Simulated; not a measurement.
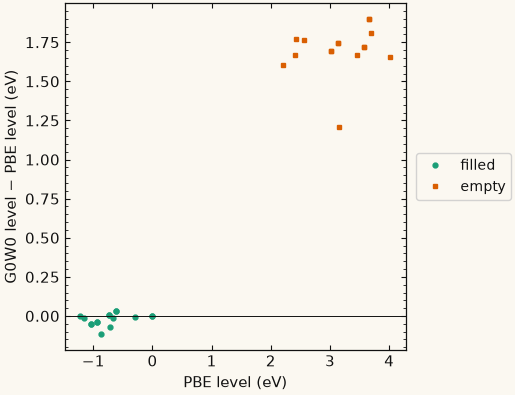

Change of each level from PBE to G0W0 against its PBE energy, both sets counted from their own valence top.

System: NiAs-type CaSe, space group P6_3/mmc, 4 atoms in the cell, relaxed with r2SCAN; a = 4.132 Å, c = 7.163 Å (hexagonal axes). Starting point: PBE, built-in PAW set, no spin polarisation, no spin-orbit coupling, 6×6×2 k mesh, 420 eV cutoff, fixed occupations. Many-body step: G0W0 with empty bands 172, screening cutoff 80 eV and frequency treatment contour deformation.

### By how much does the gap open?

Over the k points that were corrected, the smallest gap goes from 2.20 eV in PBE (Γ to M) to 3.80 eV in G0W0 (Γ to M), a change of +1.60 eV (+73 %).

### Is the correction a rigid shift of the empty levels?

Counted from the valence top, the lowest empty level moves by +1.77 eV at Γ, +1.60 eV at M and +1.69 eV at L; over the 8 points that were corrected the shifts run from +1.60 to +1.90 eV: a spread of 0.30 eV on a mean of 1.73 eV, so one scissor shift describes this level only roughly. The top filled level also moves against the valence top, by −0.12 eV at M.

### What are the quasiparticle weights at the band edges?

The quasiparticle weight (renormalisation factor) lies between 0.76 and 0.79 for the top filled and first empty levels.

```csv
k point,PBE direct gap (eV),G0W0 direct gap (eV)
Γ,2.43,4.20
M,3.07,4.78
L,4.06,5.81
```

The k mesh is coarse (spacing up to 0.44 Å⁻¹), so the values aren't converged. Spin-orbit coupling is left out, which matters for Se. The usual form of CaSe is rocksalt. Bands, cutoffs and mesh are finite, so these values aren't at the basis limit.

Run time: the run behind this (4 atoms in its input) needed 57 s of wall time on 2 threads of Intel Xeon 6975P-C (Granite Rapids). The command was `dft run input.yaml --threads 2 --pin off --max-ram 3686MiB --backend cpu --events-out ev --progress --plain --runs-dir out`. The host was shared, so the time is rough. The program was a development build.
